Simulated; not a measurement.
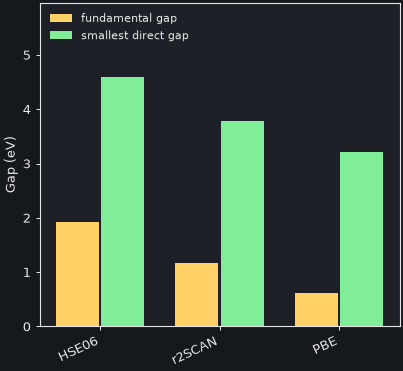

Gaps of GaN, space group I4/mmm (No. 139), 2 atoms in the cell, rocksalt type, uniaxial (x) strain −3.8%, at several levels of theory on one cell (plane waves and PAW; edges over the mesh and the special points).

Q: How does the gap depend on the level, and does its kind change?

A: In rising order: PBE 0.62 eV, r2SCAN 1.17 eV and HSE06 1.93 eV. It is indirect at every level.

Timing: 3 timed runs behind this (inputs of 2 atoms) took 0.62 to 23 s of wall time each, on 4 threads (processor not recorded). The program was a development build.
